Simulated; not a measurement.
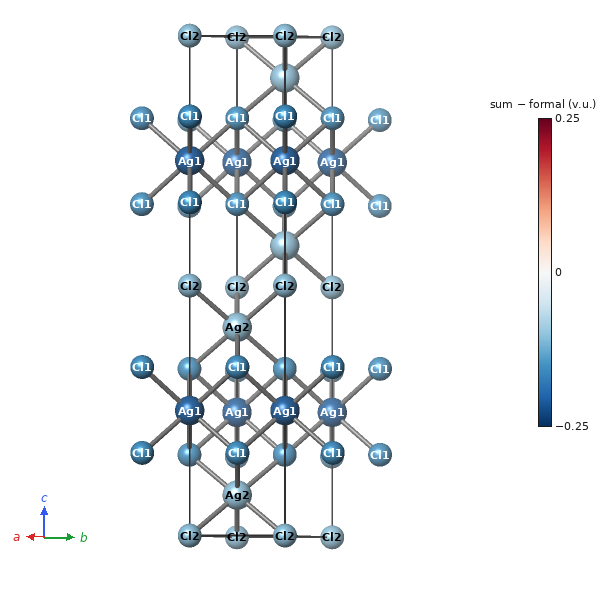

Atoms of AgCl (P6_3/mmc) coloured by their computed bond-valence sum less the size of their formal valence (view from a free direction).

Bond valence s = exp((R0 − d)/b), R0 fitted to published crystal structures with b = 0.37 Å, summed over all anions within 5 Å; R0 in Å: Ag+–Cl 2.090.

Origin of the cell: the end point of a relaxation with DFT PBE, scalar-relativistic, plane waves, PAW; the starting structure was generated, so it need not be a known form of this composition.

```
Ag Cl
1.0
     3.88025    0.00000    0.00000
    -1.94012    3.36039    0.00000
     0.00000    0.00000   20.35803
Ag Cl
6 6
Direct
  0.00000 0.00000 0.75000
  0.33333 0.66667 0.91778
  0.66667 0.33333 0.08222
  0.00000 0.00000 0.25000
  0.66667 0.33333 0.41778
  0.33333 0.66667 0.58222
  0.66667 0.33333 0.83591
  0.00000 0.00000 0.00000
  0.33333 0.66667 0.16409
  0.33333 0.66667 0.33591
  0.00000 0.00000 0.50000
  0.66667 0.33333 0.66409
```

Site labels: Ag1 at 0.000, 0.000, 0.750; Cl1 at 0.667, 0.333, 0.836; Ag2 at 0.333, 0.667, 0.918; Cl2 at 0.000, 0.000, 0.000.

Question: Which site departs most from its formal valence?

Answer: Ag1, whose sum is 0.79 against 1: by this sum it is underbonded.

Question: Give the sums of all sites.

Answer:
| site | x, y, z | formal valence | bond-valence sum | difference |
| --- | --- | --- | --- | --- |
| Ag1 | 0.000, 0.000, 0.750 | +1 | 0.79 | -0.21 |
| Cl1 | 0.667, 0.333, 0.836 | −1 | 0.85 | -0.15 |
| Ag2 | 0.333, 0.667, 0.918 | +1 | 0.90 | -0.10 |
| Cl2 | 0.000, 0.000, 0.000 | −1 | 0.89 | -0.11 |

Question: Is the structure strained by this measure?

Answer: The global instability index (root mean square of the differences over all atoms) is 0.14 v.u.: moderate strain, common in real structures. Cells relaxed with PBE tend to have slightly long bonds, which would lower such sums; a cell held at other lengths needn't follow.

The PBE cell relaxation behind this (12 atoms in its input) needed 3.7 min on one thread of Arm Neoverse V1, with a peak memory of 0.73 GiB. The command was `dft run input.yaml --threads 1 --pin off --max-ram 2560MiB --backend cpu --events-out ev --progress --plain --runs-dir out`. The host was shared with other jobs. The program was a development build.
